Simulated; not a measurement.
**linear Al chain: how converged is the conductance?**

Wanted: the settings that a converged conductance needs.

Method: DFT PBE, plane waves, PAW; relaxation of a chain's period, in the first sound run; inputs show where later runs differ.

## (1) Set-up

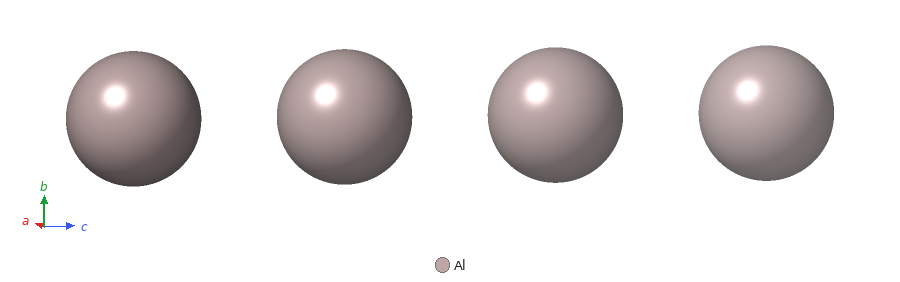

The starting structure, seen from the side, with the c axis across the page (aluminium light grey). 1×1×3 cells are drawn. Some periodic images of atoms are drawn too.

The cell holds 1 atom: 1 Al. Its edges and angles: a = 7.500 Å, b = 7.500 Å, c = 2.251 Å, α = 90.0°, β = 90.0°, γ = 90.0°. Vacuum lies along a and b. The structure's axis is c.

Structure file:

```cif
data_structure
_symmetry_space_group_name_H-M 'P 1'
_symmetry_Int_Tables_number 1
_cell_length_a 7.5000
_cell_length_b 7.5000
_cell_length_c 2.2506
_cell_angle_alpha 90.000
_cell_angle_beta 90.000
_cell_angle_gamma 90.000
_cell_volume 126.60
loop_
_atom_site_label
_atom_site_type_symbol
_atom_site_fract_x
_atom_site_fract_y
_atom_site_fract_z
_atom_site_occupancy
Al1 Al 0.50000 0.50000 0.00000 1
```

## (2) Relaxation of atoms and period

Band widths follow the bond lengths, so the chain is relaxed first. The atoms and the third cell vector are free; the box across stays fixed as vacuum. Moments are seeded so that a magnetic state can form if it lies lower. A Fermi-Dirac smearing is set since the result may be a metal. The pressure printed is a third of the stress's trace over the whole box, vacuum included; only the stress along the axis is relaxed.

Input file input.yaml:

```yaml
crystal:
  lattice:
    - [7.5, 0.0, 0.0]
    - [0.0, 7.5, 0.0]
    - [0.0, 0.0, 2.2506]
  atoms:
    - { symbol: Al, position: [0.5, 0.5, 0.0], spin: 0.5 }
magnetization:
  spin_polarized: true
kpoints:
  mp_grid: { grid: [1, 1, 36] }
scf:
  occupations: { method: fermi_dirac, width: 0.05 }
hamiltonian:
  xc: pbe
relax:
  cell: { fix: [a, b, alpha, beta, gamma] }
  max_steps: 60
```

Run with:

```sh
$ dft run input.yaml --threads 4 --pin off --max-ram 8192MiB --backend cpu --events-out ev --progress --plain --runs-dir out
```

Numbers of over 12 decimals in the logs are rounded to 6 here.

What it wrote:

```text
Engine: dft, aarch64-unknown-linux-gnu
Pseudopotentials: kind: paw
Pseudopotential: Al, paw, valence charge 3, recommended cutoff 420 eV (normal), Al.paw
Functional definition: PBE
  parameter kappa = 0.804
  parameter beta = 0.066725
  exchange = pbe_x(kappa = kappa, mu = beta*pi^2/3)
  correlation = pbe_c(beta = beta)
Crystal: 1 atoms, lattice volume = 126.596 Å³
Basis set: ecut = 420 eV, 2463 PW (Γ), exchange–correlation on 108×108×32 points (8 copies of the dense FFT grid, shifted against one another)
Bands: 6, of which v1, the nominal top of the filled ones, is band 2 counted from 1 (1 counted from 0)
Symmetry: 16 space group operations
Space group: P4/mmm (ITA 123), of the structure as read, at distance tolerance 5.0e-5 Å
Magnetic group: BNS 123.339 (UNI 999), of the structure as read, at distance tolerance 5.0e-5 Å
k-points: 19 of 36
Non-local potential: Al, projectors of the file, l = 0: 2, l = 1: 2, l = 2: 1
PAW form: soft (Blöchl's): semilocal exchange-correlation on the pseudo side does not see the compensation charge
PAW one-centre angular grid: Al, 110 points (default); XC on 64 Gauss nodes
Initial density: superposition of atomic densities (neutral atoms: chi_scale 0, normalization atom)
Starting moments: Σ|m| = 0.5 μB on 1 of 1 site
Initial wavefunctions: pseudopotential atomic-orbital guess
Functional: x = pbe(κ = 0.804, μ = 0.219515), c = pbe(β = 0.066725)
SCF iter   1: F=—  HF=-535.624706 eV  |F-HF|=—  |Δ(HF+E_count)|=         —  Δρ=1.09e-2 (↑8.44e-3 ↓1.09e-2)  dr2=6.71e-1  dr2_m=7.73e-3  M=0.274 μB ∫|m|=0.274 μB  β_m=0.30  ethr=3.10e-3  ⟨swp⟩=6.4  Hψ=2669  notcnv=0
preconditioner: auto → LDOS  [metal: Δε(μ)=0.097 eV  Ē_g=7.841 eV  σ=0.050 eV  W_gap=0.45  n_scr=8 (ndim 8)  ℏωp=5.5 eV  f_vac=0.381  D(μ)=1.32/eV (n_scr^D=8)]
spin=Collinear: LDOS preconditioning applied to the charge; magnetization (m = ρ↑ − ρ↓) channel mixes plain (no charge-response kernel on spin).
SCF iter   2: F=—  HF=-535.526384 eV  |F-HF|=—  |Δ(HF+E_count)|=   9.83e-2  Δρ=8.03e-3 (↑6.17e-3 ↓8.03e-3)  dr2=3.74e-1  dr2_m=4.78e-3  M=0.243 μB ∫|m|=0.243 μB  β_m=0.30  ethr=3.10e-3  ⟨swp⟩=2.1  Hψ=640  notcnv=0  defer=16
preconditioner: auto → none  [insulator: Δε(μ)=0.147 eV  Ē_g=7.954 eV  σ=0.050 eV  W_gap=0.62  n_scr=8 (ndim 8)  ℏωp=5.7 eV  f_vac=0.414  D(μ)=1.18/eV (n_scr^D=8)  ε∞_Penn≈1.5]
SCF iter   3: F=—  HF=-535.378825 eV  |F-HF|=—  |Δ(HF+E_count)|=   1.48e-1  Δρ=3.21e-3 (↑3.21e-3 ↓2.73e-3)  dr2=1.39e-2  dr2_m=2.96e-3  M=0.213 μB ∫|m|=0.213 μB  β_m=0.30  ethr=3.10e-3  ⟨swp⟩=2.4  Hψ=434  notcnv=0  defer=16
SCF iter   4: F=—  HF=-535.403593 eV  |F-HF|=—  |Δ(HF+E_count)|=   2.48e-2  Δρ=1.80e-3 (↑1.57e-3 ↓1.80e-3)  dr2=4.56e-3  dr2_m=1.72e-3  M=0.195 μB ∫|m|=0.196 μB  β_m=0.30  ethr=4.63e-4  ⟨swp⟩=2.8  Hψ=472  notcnv=0  defer=19
SCF iter   5: F=—  HF=-535.410619 eV  |F-HF|=—  |Δ(HF+E_count)|=   7.03e-3  Δρ=9.94e-4 (↑9.94e-4 ↓9.35e-4)  dr2=2.63e-5  dr2_m=1.08e-3  M=0.178 μB ∫|m|=0.180 μB  β_m=0.30  ethr=1.52e-4  ⟨swp⟩=2.8  Hψ=410  notcnv=0  defer=19
SCF iter   6: F=—  HF=-535.411877 eV  |F-HF|=—  |Δ(HF+E_count)|=   1.26e-3  Δρ=7.82e-4 (↑7.82e-4 ↓7.74e-4)  dr2=2.64e-6  dr2_m=7.02e-4  M=0.164 μB ∫|m|=0.166 μB  β_m=0.30  ethr=8.77e-7  ⟨swp⟩=2.4  Hψ=376  notcnv=0  defer=19
SCF iter   7: F=—  HF=-535.412770 eV  |F-HF|=—  |Δ(HF+E_count)|=   8.93e-4  Δρ=6.45e-4 (↑6.39e-4 ↓6.45e-4)  dr2=3.36e-7  dr2_m=4.79e-4  M=0.151 μB ∫|m|=0.153 μB  β_m=0.30  ethr=8.81e-8  ⟨swp⟩=2.1  Hψ=383  notcnv=0  defer=19
Mixer restart at iter 7: flushing history
spin-set hold released at iteration 7 (site moments contracting): the magnetisation degrees of freedom join the quasi-Newton model from the next iteration; the mixer history was flushed
SCF iter   8: F=—  HF=-535.413443 eV  |F-HF|=—  |Δ(HF+E_count)|=   6.73e-4  Δρ=5.44e-4 (↑5.43e-4 ↓5.44e-4)  dr2=3.16e-8  dr2_m=3.42e-4  M=0.138 μB ∫|m|=0.140 μB  β_m=0.43  ethr=1.12e-8  ⟨swp⟩=2.8  Hψ=317  notcnv=0  defer=19
SCF iter   9: F=—  HF=-535.415368 eV  |F-HF|=—  |Δ(HF+E_count)|=   1.92e-3  Δρ=2.97e-4 (↑2.97e-4 ↓2.96e-4)  dr2=1.81e-8  dr2_m=1.02e-4  M=0.085 μB ∫|m|=0.088 μB  β_m=0.44  ethr=1.05e-9  ⟨swp⟩=4.1  Hψ=482  notcnv=0  defer=19
SCF iter  10: F=—  HF=-535.416627 eV  |F-HF|=—  |Δ(HF+E_count)|=   1.26e-3  Δρ=1.36e-4 (↑1.29e-4 ↓1.36e-4)  dr2=1.77e-6  dr2_m=2.02e-5  M=0.033 μB ∫|m|=0.034 μB  β_m=0.73  ethr=6.03e-10  ⟨swp⟩=5.1  Hψ=471  notcnv=0  defer=19
SCF iter  11: F=—  HF=-535.416830 eV  |F-HF|=—  |Δ(HF+E_count)|=   2.03e-4  Δρ=1.97e-5 (↑1.97e-5 ↓1.51e-5)  dr2=1.67e-7  dr2_m=3.40e-7  M=-0.003 μB ∫|m|=0.003 μB  β_m=0.69  ethr=6.03e-10  ⟨swp⟩=5.2  Hψ=504  notcnv=0  defer=19
SCF iter  12: F=—  HF=-535.416832 eV  |F-HF|=—  |Δ(HF+E_count)|=   2.17e-6  Δρ=3.53e-6 (↑3.53e-6 ↓3.41e-6)  dr2=8.39e-10  dr2_m=1.38e-8  M=0.000 μB ∫|m|=0.000 μB  β_m=0.84  ethr=6.03e-10  ⟨swp⟩=4.9  Hψ=563  notcnv=0
SCF iter  13: F=—  HF=-535.416832 eV  |F-HF|=—  |Δ(HF+E_count)|=   4.98e-8  Δρ=1.21e-6 (↑1.21e-6 ↓1.12e-6)  dr2=2.81e-10  dr2_m=1.56e-9  M=-0.000 μB ∫|m|=0.000 μB  β_m=0.92  ethr=2.80e-11  ⟨swp⟩=4.0  Hψ=506  notcnv=0
SCF iter  14: F=—  HF=-535.416832 eV  |F-HF|=—  |Δ(HF+E_count)|=   1.98e-8  Δρ=7.04e-8 (↑6.98e-8 ↓7.04e-8)  dr2=8.45e-14  dr2_m=5.69e-12  M=-0.000 μB ∫|m|=0.000 μB  β_m=0.96  ethr=9.38e-12  ⟨swp⟩=3.8  Hψ=473  notcnv=0
SCF iter  15: F=-535.416832 eV  HF=-535.416832 eV  |F-HF|=5.68e-13  |Δ(HF+E_count)|=  6.82e-11  Δρ=9.60e-9 (↑9.60e-9 ↓8.72e-9)  dr2=9.71e-15  dr2_m=9.65e-14  M=-0.000 μB ∫|m|=0.000 μB  ethr=1.00e-12  ⟨swp⟩=2.0  Hψ=381  notcnv=0
WARN: the starting moments were not kept: the SCF closed with an absolute magnetisation of 2.1e-6 μB, where they sum to 0.5 μB in size (1 site). That is at most 0.1 of that sum. Measured as dr2_m measures the in/out step, that magnetisation stands 3.4e-13 eV from none, at or under the dr2_threshold of 1.0e-7 eV: it is no larger than a step whose dr2_m would equal this threshold. The system may hold no moment; this SC [...]
SCF 1 converged in 15 iterations: F = -535.416832 eV  dr2 = 9.71e-15
  greatest PAW one-centre occupation: 0.508 electrons in one spin orbital (limit 2), on the Al atom at site 0 (counted from 0), in its partial waves of l = 0
relax step   1: F+E_penalty+E_count = -535.41683240 eV  Δ(F+E_penalty+E_count) = +0.000e0 eV  max|allowed force component| = 0.000e0 eV/Å  Δτ_max = 0.0000 Å  P = +2.042 GPa  Ω = 126.596 Å³  fix = [a, b, alpha, beta, gamma]  reactions: a +0.205, b +0.205 GPa  (15 SCF iters, dr2 threshold 1.00e-7 eV, accepted)
Crystal: 1 atoms, lattice volume = 132.127 Å³
[...]
SCF iter   5: F=-535.565011 eV  HF=-535.565011 eV  |F-HF|=1.84e-7  |Δ(HF+E_count)|=   6.21e-7  Δρ=5.98e-6 (↑5.98e-6 ↓5.79e-6)  dr2=1.58e-9  dr2_m=4.24e-8  M=-0.002 μB ∫|m|=0.002 μB  β_m=0.86  ethr=3.33e-9  ⟨swp⟩=4.2  Hψ=535  notcnv=0
iter 6 did not close the SCF: its close was put off for a magnetic moment that had not settled (scf_convergence_deferred on its scf_iter line)
SCF iter   6: F=-535.565012 eV  HF=-535.565012 eV  |F-HF|=3.59e-8  |Δ(HF+E_count)|=   5.72e-7  Δρ=3.15e-6 (↑2.08e-6 ↓3.15e-6)  dr2=3.36e-9  dr2_m=8.02e-9  M=-0.001 μB ∫|m|=0.001 μB  β_m=0.93  ethr=5.27e-11  ⟨swp⟩=1.2  Hψ=711  notcnv=0
iter 7 did not close the SCF: its close was put off for a magnetic moment that had not settled (scf_convergence_deferred on its scf_iter line)
SCF iter   7: F=-535.565012 eV  HF=-535.565012 eV  |F-HF|=6.39e-9  |Δ(HF+E_count)|=   1.09e-7  Δρ=1.09e-6 (↑1.09e-6 ↓1.05e-6)  dr2=2.29e-11  dr2_m=1.41e-9  M=-0.000 μB ∫|m|=0.000 μB  β_m=0.96  ethr=5.27e-11  ⟨swp⟩=1.0  Hψ=698  notcnv=0
SCF iter   8: F=-535.565012 eV  HF=-535.565012 eV  |F-HF|=1.55e-11  |Δ(HF+E_count)|=   2.32e-8  Δρ=1.23e-7 (↑1.23e-7 ↓8.24e-8)  dr2=5.88e-11  dr2_m=1.91e-12  M=0.000 μB ∫|m|=0.000 μB  ethr=1.00e-12  ⟨swp⟩=1.0  Hψ=762  notcnv=0
the starting moments were not kept: the SCF closed with an absolute magnetisation of 2.8e-6 μB, where they sum to 0.5 μB in size (1 site). That is at most 0.1 of that sum. Measured as dr2_m measures the in/out step, that magnetisation stands 6.0e-13 eV from none, at or under the dr2_threshold of 1.0e-7 eV: it is no larger than a step whose dr2_m would equal this threshold.
SCF 3 converged in 8 iterations: F = -535.565012 eV  dr2 = 5.88e-11
  greatest PAW one-centre occupation: 0.486 electrons in one spin orbital (limit 2), on the Al atom at site 0 (counted from 0), in its partial waves of l = 0
relax step   3: F+E_penalty+E_count = -535.56501172 eV  Δ(F+E_penalty+E_count) = -2.018e-2 eV  max|allowed force component| = 0.000e0 eV/Å  Δτ_max = 0.0000 Å  P = +0.280 GPa  Ω = 134.939 Å³  energy of the carried Pulay correction = -4.887e-4 eV  fix = [a, b, alpha, beta, gamma]  reactions: a +0.201, b +0.201 GPa  (8 SCF iters, dr2 threshold 1.00e-7 eV, accepted)
[...]
relax step   4: F+E_penalty+E_count = -535.56621365 eV  Δ(F+E_penalty+E_count) = -1.202e-3 eV  max|allowed force component| = 0.000e0 eV/Å  Δτ_max = 0.0000 Å  P = +0.136 GPa  Ω = 135.855 Å³  energy of the carried Pulay correction = -5.407e-4 eV  fix = [a, b, alpha, beta, gamma]  reactions: a +0.200, b +0.200 GPa  (8 SCF iters, dr2 threshold 1.00e-7 eV, accepted)
Basis set: ecut = 420 eV, 2633 PW (Γ), exchange–correlation on 108×108×36 points (8 copies of the dense FFT grid, shifted against one another)
Initial wavefunctions: pseudopotential atomic-orbital guess (no wavefunctions were taken with the density)
iter 1 solved again at ethr=1.05e-6 eV; its pass at ethr=3.10e-3 eV (dr2=3.16e-5 eV) is discarded
SCF iter   1: F=—  HF=-535.567335 eV  |F-HF|=—  |Δ(HF+E_count)|=         —  Δρ=2.57e-5 (↑2.57e-5 ↓2.57e-5)  dr2=3.53e-7  dr2_m=1.05e-13  M=0.000 μB ∫|m|=0.000 μB  β_m=0.30  ethr=1.05e-6  ⟨swp⟩=2.7  Hψ=3252  notcnv=0
preconditioner: auto → none  [insulator: Δε(μ)=0.167 eV  Ē_g=7.089 eV  σ=0.050 eV  W_gap=0.68  n_scr=8 (ndim 8)  ℏωp=5.5 eV  f_vac=0.475  D(μ)=1.27/eV (n_scr^D=8)  ε∞_Penn≈1.6]
SCF iter   2: F=—  HF=-535.567338 eV  |F-HF|=—  |Δ(HF+E_count)|=   3.63e-6  Δρ=1.82e-5 (↑1.82e-5 ↓1.82e-5)  dr2=1.68e-7  dr2_m=8.60e-14  M=0.000 μB ∫|m|=0.000 μB  β_m=0.62  ethr=1.18e-8  ⟨swp⟩=2.1  Hψ=284  notcnv=0
SCF iter   3: F=—  HF=-535.567347 eV  |F-HF|=—  |Δ(HF+E_count)|=   9.00e-6  Δρ=9.76e-7 (↑9.75e-7 ↓9.76e-7)  dr2=1.19e-9  dr2_m=2.92e-14  M=0.000 μB ∫|m|=0.000 μB  β_m=0.72  ethr=5.60e-9  ⟨swp⟩=2.0  Hψ=294  notcnv=0
SCF iter   4: F=—  HF=-535.567347 eV  |F-HF|=—  |Δ(HF+E_count)|=   7.01e-9  Δρ=5.63e-8 (↑5.54e-8 ↓5.63e-8)  dr2=2.69e-11  dr2_m=1.82e-14  M=0.000 μB ∫|m|=0.000 μB  β_m=0.71  ethr=3.96e-11  ⟨swp⟩=2.0  Hψ=290  notcnv=0
SCF iter   5: F=—  HF=-535.567347 eV  |F-HF|=—  |Δ(HF+E_count)|=   8.54e-9  Δρ=4.53e-8 (↑4.53e-8 ↓4.53e-8)  dr2=2.73e-11  dr2_m=1.34e-14  M=0.000 μB ∫|m|=0.000 μB  β_m=0.71  ethr=1.00e-12  ⟨swp⟩=8.1  Hψ=946  notcnv=0
SCF iter   6: F=-535.567347 eV  HF=-535.567347 eV  |F-HF|=3.41e-12  |Δ(HF+E_count)|=  1.34e-10  Δρ=2.67e-8 (↑2.56e-8 ↓2.67e-8)  dr2=6.45e-12  dr2_m=8.51e-15  M=0.000 μB ∫|m|=0.000 μB  ethr=1.00e-12  ⟨swp⟩=4.0  Hψ=818  notcnv=0
the starting moments were not kept: the SCF closed with an absolute magnetisation of 1.1e-6 μB, where they sum to 0.5 μB in size (1 site). That is at most 0.1 of that sum. Measured as dr2_m measures the in/out step, that magnetisation stands 8.9e-14 eV from none, at or under the dr2_threshold of 1.0e-11 eV: it is no larger than a step whose dr2_m would equal this threshold.
SCF 5 converged in 6 iterations: F = -535.567347 eV  dr2 = 6.45e-12
relax step   5: F+E_penalty+E_count = -535.56734720 eV  Δ(F+E_penalty+E_count) = -1.134e-3 eV  max|allowed force component| = 0.000e0 eV/Å  Δτ_max = 0.0000 Å  P = +0.147 GPa  Ω = 135.855 Å³  fix = [a, b, alpha, beta, gamma]  reactions: a +0.206, b +0.206 GPa  stress off target by 2.88e-2 GPa on what of the cell is left free  SCF on the basis re-selected at this cell (its energy is not comparable with the rows above)  (6 SCF iters)
basis re-selected at this cell: Δ(F+E_penalty+E_count) = -1.134e-3 eV, ΔP = +0.011 GPa vs the last step (what re-selecting the basis moved, of the pressure what is left beyond the Pulay correction that the steps carried, after the strain that the cell walked since its last selection, with what the two solves' SCF thresholds leave and, on support functions, any second-order correction that the steps lacked; it is no measure of the basis error at this ecutwfc). The dense FFT grid was sized anew with the basis: this SCF ran on 54×54×18 points, the steps before it on 54×54×16, so part of this shift can come from that change (see relax.cell in the input reference). [rest of the remark cut]
SCF converged after 6 iterations
Magnetization: 0.0000 μB (1.5000 up, 1.5000 down)
Absolute magnetization: 0.0000 μB (∫|ρ↑−ρ↓|, with the PAW one-centre terms)
Spin contamination: 0.0000 ħ² per cell (⟨S²⟩ above its minimum at these occupations)
Per-site moments (μB) at R_I (Å): [(1.7908568646591166e-7, 0.996267)]
Free energy (F): -535.567347 eV
Harris-Foulkes:  -535.567347 eV  (|F-HF|=3.41e-12)
Internal energy: -535.556339 eV  (E = F + TS)
E sigma→0 (E₀):  -535.561843 eV
Entropy (-TS):   -0.011008 eV (-11.008 meV/atom)
Fermi energy:    -2.517210 eV
--- Per-component energies (eV) ---
  E_band       = -16.705831
  E_kinetic    = 19.220523
  E_local      = -73.565392  (includes V_loc(G=0)·N_el)
  E_nonlocal   = 11.198133
  E_hartree    = 27.592665
  E_xc         = -36.813498
  E_vxc        = -24.965564  (∫ρ·V_xc dr)
  E_paw        = -467.448410  (= ΣΔE_a)
  E_vpaw       = -3.778875  (= ΣTr[D̂ρ^β])
  E_aug_tail   = -0.000002  (compensation charges beyond the density's cutoff)
  E_ewald      = -15.740358
  E_smearing   = -0.011008  (= −TS)
  E_closure    = -0.000000  (closes the sum)
  Σ components = -535.567347   (vs F -535.567347, Δ=0.00e0)
--- Forces (eV/Å), atoms counted from 1 ---
  atom   1  Al     0.00000000    -0.00000000     0.00000000
  max |Σ_I F_I| component: 1.97e-31 eV/Å
--- Stress (GPa, compression-positive) ---
        0.205513       0.000000       0.000000
        0.000000       0.205513       0.000000
        0.000000       0.000000       0.028842
  P = ⅓ Tr σ = 0.1466 GPa (1.466 kbar)
--- Relaxed structure (4 steps of the walk, 4 accepted, 1 SCFs on fresh bases) ---
  F+E_penalty+E_count = -535.56734720 eV   max|allowed force component| = 0.000e0 eV/Å   (the final SCF, on the basis selected at the relaxed cell)
  cell:  # Å, volume = 135.8546 Å³
    - [7.5, 0.0, 0.0]
    - [0.0, 7.5, 0.0]
    - [0.0, 0.0, 2.415193]
  atoms:
    - { symbol: Al, position: [0.5, 0.5, 0.0] }
```

It took 3.5 s on 4 threads of Arm Neoverse V2, shared host; peak memory 0.35 GiB; 13 s of CPU time.

Relaxation path:

```
step  energy less that of the first step (eV)  largest force component (eV/Å)  pressure (GPa)  volume (Å³)
   1                                   0.0000                          0.0000            2.04       126.60
   2                                  -0.1280                          0.0000            0.78       132.13
   3                                  -0.1482                          0.0000            0.28       134.94
   4                                  -0.1494                          0.0000            0.14       135.85
  5*                                  -0.1505                          0.0000            0.15       135.85
```

Relaxation steps marked * repeat the geometry before them on a plane-wave basis chosen anew for their cell, so energy and pressure can jump there.

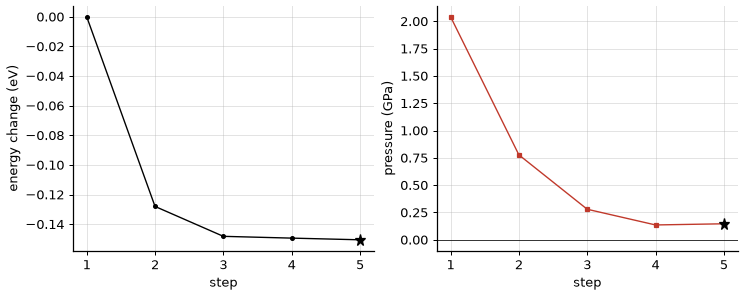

Energy and pressure along the relaxation. Stars mark steps on a basis chosen anew.

```
cell as run  before  after  change
      c (Å)   2.251  2.415  +7.3 %
```

The relaxed structure:

```cif
data_structure
_symmetry_space_group_name_H-M 'P 1'
_symmetry_Int_Tables_number 1
_cell_length_a 7.5000
_cell_length_b 7.5000
_cell_length_c 2.4152
_cell_angle_alpha 90.000
_cell_angle_beta 90.000
_cell_angle_gamma 90.000
_cell_volume 135.85
loop_
_atom_site_label
_atom_site_type_symbol
_atom_site_fract_x
_atom_site_fract_y
_atom_site_fract_z
_atom_site_occupancy
Al1 Al 0.50000 0.50000 0.00000 1
```

This step gave:

- energy at zero smearing: -535.5618 eV
- cell length along the wire: 2.415 Å

The cell's length comes to 2.415 Å with no moment.

[end of part 1 of 4]

[Logs are printed without paths, hosts, clocks, repeated set-up lines and the standing remarks that a program may print on its own settings, such as how far it seeks lower states.]

[Hosts, paths, dates, database ids (printed as entryN), source tags and the programs' standing remarks are cut or masked in the printed files.]
